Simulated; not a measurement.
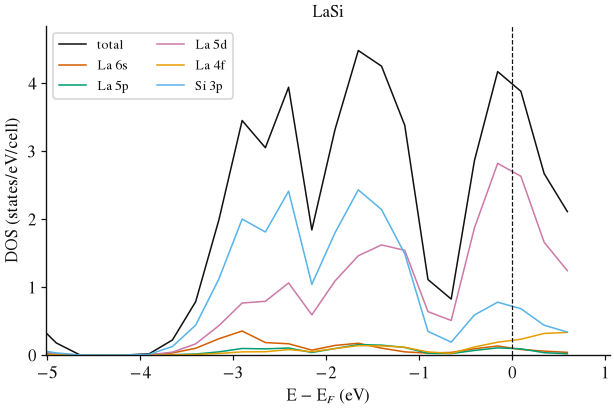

Density of states of LaSi, space group Cmcm (No. 63), 4 atoms in the cell, a structure borrowed from another compound. DFT with PBEsol, PAW plane waves, no spin polarisation, 6×6×6 k mesh, 420 eV cutoff, cold smearing of 0.063 eV. Energies are counted from the Fermi level. The partial curves are projected on Löwdin-orthogonalised atomic shells.

It is a metal. The density of states at the Fermi level is about 4 per eV and cell (mean within 0.25 eV), or 1 per atom. By projected weight, the states within 0.3 eV of the Fermi level are La 5d (70 %) and Si 3p (20 %).

The structure was built from a prototype or by substitution, so it need not be a known phase. The atoms aren't at rest in this cell (largest force 0.6 eV/Å), so the relaxed material can differ.

The run behind this (4 atoms in its input) took 32 s on one thread (processor not recorded). The program was a development build.
